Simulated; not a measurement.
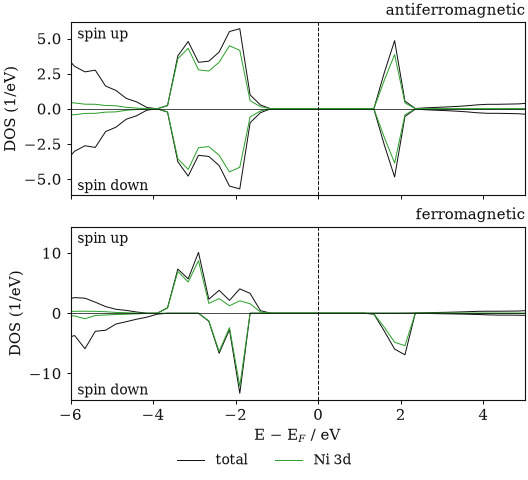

Spin-resolved densities of states of NiH₂O₂, space group P-3m1, 10 atoms in the cell, a structure borrowed from another compound, in two magnetic states on the same cell (spin down negative; each from its own Fermi level). DFT with r2SCAN, PAW plane waves, spin-polarised, 8×4×4 k mesh, 500 eV cutoff, Fermi-Dirac smearing of 0.1 eV.

How does the magnetic order change the electronic structure?

Antiferromagnetic: net moment 0.0 μB, local moments 3.9 μB in all, gap 2.68 eV; ferromagnetic: net moment 4.0 μB, local moments 4.1 μB in all, gap 2.73 eV.

Which of these states is lowest in energy?

The two lowest lie within 2 meV an atom, the ferromagnetic one lower, which is too close to call at this level.

The structure was built from a prototype or by substitution, so it need not be a known phase. The atoms aren't at rest in this cell (largest force 5.8 eV/Å), so the relaxed material can differ.

Cost: of two timed runs behind this (inputs of 10 atoms), the shorter took 2.1 min of wall time and the longer 2.3 min, on 2 threads (processor not recorded). The program was a development build.
